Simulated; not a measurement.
```
CELL_PARAMETERS angstrom
3.82528 0.00000 0.00000
0.00000 3.82528 0.00000
0.00000 0.00000 3.82528
ATOMIC_POSITIONS crystal
Sr 0.00000 0.00000 0.00000
Ti 0.50000 0.50000 0.50000
O 0.00000 0.50000 0.50000
O 0.50000 0.00000 0.50000
O 0.50000 0.50000 0.00000
```

Space group Pm-3m; computed pressure about 18 GPa in this cell; computed without spin polarisation.

Theory: DFT, PBE, plane-wave PAW, default files, scalar-relativistic, frozen cores.

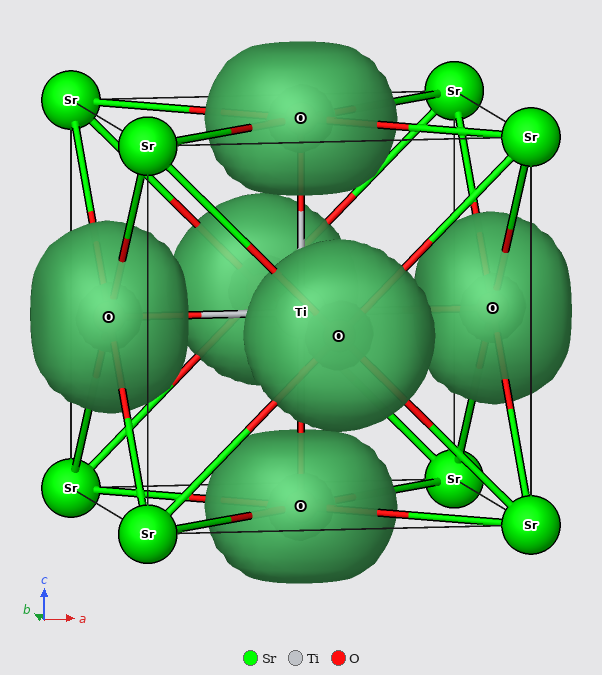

SrTiO₃. Isosurface of the ELF at 0.65 (green), seen slightly off an axis. Core shells and regions of very low density are left out. Sticks mark near contacts.

In a PAW calculation such maps are meaningful between the atoms, not at the nuclei.

Question: Identify the bonds, lone pairs and shells in this picture.

Answer: At this value the surface marks out three regions wrapped around O (the valence shell of each), counted in one cell of 5 atoms. Any copies at cell faces, edges or corners count once.

Values along the shortest contacts:
Ti–O (1.91 Å): the ELF peaks at about 0.85 in the valence shell of O, 0.6 Å from its nucleus, and is about 0.20 at the midpoint: no shared electron pair shows on this line. Sr–O (2.70 Å): the ELF is about 0.05 at the midpoint (an ionic contact with no shared pair).

Run time: the run behind this (5 atoms in its input) needed 14 s of wall time on one thread of Intel Xeon at 2.5 GHz (Skylake/Cascade Lake), with a peak memory of 0.39 GiB. Launch command: `dft run input.yaml --threads 1 --pin off --max-ram 3072MiB --backend cpu --events-out ev --progress --plain --runs-dir out`. The host was shared, and the program was a development build.
